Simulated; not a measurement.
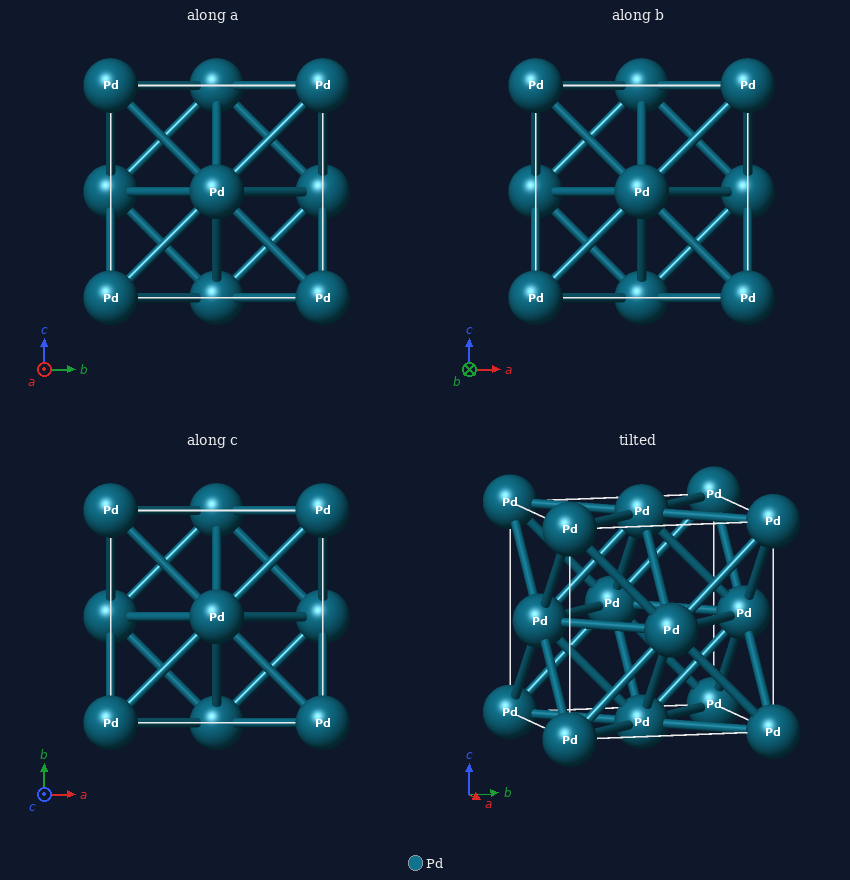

Drawn in the ball-and-stick manner and seen along the a axis, along the b axis, along the c axis and slightly off an axis. Thin lines show the conventional unit cell, with boundary atoms drawn in all their periodic places.

Lattice parameters: a = 3.8389 Å, b = 3.8389 Å, c = 3.8389 Å, α = 90.000°, β = 90.000°, γ = 90.000°.

Convert the drawing into a CIF in P1 with every atom of the cell.

```cif
data_structure
_symmetry_space_group_name_H-M 'P 1'
_symmetry_Int_Tables_number 1
_cell_length_a 3.8389
_cell_length_b 3.8389
_cell_length_c 3.8389
_cell_angle_alpha 90.000
_cell_angle_beta 90.000
_cell_angle_gamma 90.000
_cell_volume 56.58
loop_
_atom_site_label
_atom_site_type_symbol
_atom_site_fract_x
_atom_site_fract_y
_atom_site_fract_z
_atom_site_occupancy
Pd1 Pd 0.0000 0.0000 0.0000 1
Pd2 Pd 0.0000 0.5000 0.5000 1
Pd3 Pd 0.5000 0.0000 0.5000 1
Pd4 Pd 0.5000 0.5000 0.0000 1
```

The initial geometry was the standard structure of this element. The cell was then set to another volume. It went into a calculation with the program.

The LDA single point behind this took 1.1 s of wall time on 4 threads (processor not recorded). The program was a development build.
